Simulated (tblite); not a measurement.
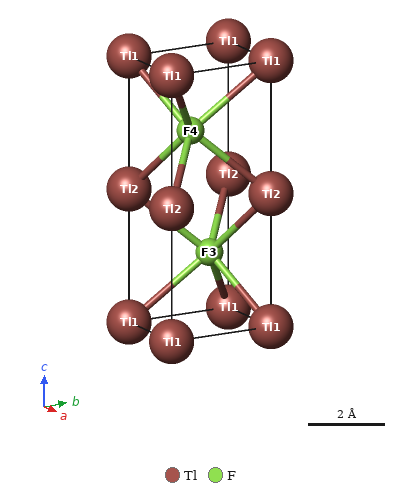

**Figure 1.** The structure (ball-and-stick view of the cell of the calculation, seen slightly off an axis; atoms are numbered from 1 in the order of the input). Near neighbours in the crystal (not all of them lie inside the picture): Tl has 6 F at 2.84 Å; F has 6 Tl at 2.84 Å.

# Single-point calculation, with input and output: TlF

- system: TlF (P6₃/mmc, 4 atoms in the cell)
- method: GFN2-xTB tight binding on a periodic cluster of cells at the zone centre (tblite 0.8.0)

The structure was built on a prototype by a generator. The geometry comes from this level: r2SCAN (a point of a series of volumes). It belongs to a series of runs on one base structure; here: volume +6%.

**The program's output**
```
------------------------------------------------------------
  cycle        total energy    energy error   density error
------------------------------------------------------------
      1     -214.1732759653  -2.1424984E+02   2.2076956E-01
      2      56.92108616914   2.7109436E+02   6.8589470E-01
      3     -222.6395054727  -2.7956059E+02   1.5482359E-01
      4     -229.8125015677  -7.1729961E+00   5.0027524E-02
      5     -231.1617157396  -1.3492142E+00   1.2439548E-02
      6     -231.2281315955  -6.6415856E-02   8.0710388E-03
      7     -231.2332746396  -5.1430442E-03   6.4497117E-03
      8     -231.2454530795  -1.2178440E-02   1.9483295E-03
      9     -231.2471178089  -1.6647294E-03   1.6670158E-04
     10     -231.2471200272  -2.2182934E-06   1.4254094E-04
     11     -231.2471227057  -2.6785324E-06   3.3172595E-05
     12     -231.2471229557  -2.4995774E-07   6.4540969E-07
------------------------------------------------------------

 total:                                   3.074 sec
energy_per_cell -349.58637387619706
homo -13.780164625522994
lumo -8.744498716345124
stress [[-1.8731979705441986, -0.00016581002805668156, -2.8920578536612762e-08], [-0.00016581002805686368, -1.873389378353447, -3.4915327417528963e-08], [-2.8920578552567243e-08, -3.4915327466643494e-08, -3.851710938550517]]
charges [0.1835057189495315, 0.18342676551088644, -0.18345424689685852, -0.1834230369470804]
electrons 20.0
```

The run was set up as follows.

**Input file**
```python
import json
from ase import Atoms
from ase.build import make_supercell
from ase.units import Bohr, GPa, Hartree
from tblite.interface import Calculator

atoms = Atoms(['Tl', 'Tl', 'F', 'F'],
              cell=[[3.84940813, 0.0, 0.0], [-1.92470406, 3.33368523, 0.0], [0.0, 0.0, 7.10038215]],
              scaled_positions=[[0.0, 0.0, 0.0], [0.0, 0.0, 0.5], [0.333333333, 0.666666667, 0.25], [0.666666667, 0.333333333, 0.75]],
              pbc=True)
cluster = make_supercell(atoms, [[3, 0, 0], [0, 3, 0], [0, 0, 2]])
calc = Calculator('GFN2-xTB', cluster.numbers, cluster.positions / Bohr, lattice=cluster.cell[:] / Bohr, periodic=cluster.pbc)
calc.set('temperature', 0.02 / Hartree)
calc.set('max-iter', 150)
res = calc.singlepoint()
levels = res.get('orbital-energies') * Hartree
nv = round(res.get('orbital-occupations').sum() / 2)
cells = len(cluster) // len(atoms)
out = {'energy_per_cell': res.get('energy') * Hartree / cells, 'homo': levels[nv - 1], 'lumo': levels[nv],
       'stress': (-res.get('virial') * Hartree / cluster.get_volume() / GPa).tolist(), 'charges': res.get('charges')[:len(atoms)].tolist(), 'electrons': 2 * nv / cells}
json.dump(out, open('results.json', 'w'))
for key, value in out.items():
    print(key, value)
```

Run as:
```bash
python run.py
```

**Key numbers**

```tsv
quantity	value
outcome	converged
space group (tolerance 0.01 Å)	P6₃/mmc (194)
electrons treated	20
total energy	−349.5864 eV
band gap	5.04 eV
pressure	−2.53 GPa
hardware	1 thread of Arm Neoverse V2, 24 GiB of memory available, shared host
wall time	3.6 s
peak memory	0.1 GiB
```
